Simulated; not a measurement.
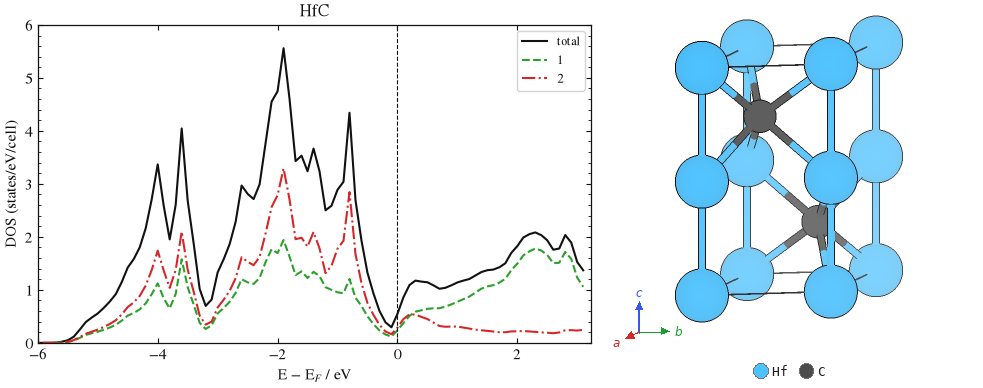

Density of states, beside the structure. Energies are counted from the Fermi level. The partial curves are projected on Löwdin-orthogonalised atomic shells.

Calculation on HfC, space group P6_3/mmc (No. 194), 4 atoms in the cell, NiAs type; a = 3.27 Å, b = 3.27 Å, c = 5.77 Å, α = 90.00°, β = 90.00°, γ = 120.00°.

Computed with an electronic-structure code: DFT PBE, spin-orbit coupling, plane waves, PAW, 12×12×6 k mesh, 420 eV cutoff, Gaussian smearing of 0.05 eV.

### Assign each number in the legend. The candidates: C 2p, Hf 5d.

1 is Hf 5d; 2 is C 2p.

### What is the density of states at the Fermi level?

It is a metal. The density of states at the Fermi level isn't well fixed here: it changes fast, and within 0.3 eV it runs from 0.29 to 1.2 per eV and cell.

The structure was built from a prototype or by substitution, so it need not be a known phase.

Run time: the PBE single point with spin-orbit coupling behind this (4 atoms in its input) took 36 s on 2 threads of Arm Neoverse V2, with a peak memory of 0.79 GiB. The host was shared, and the program was a development build.
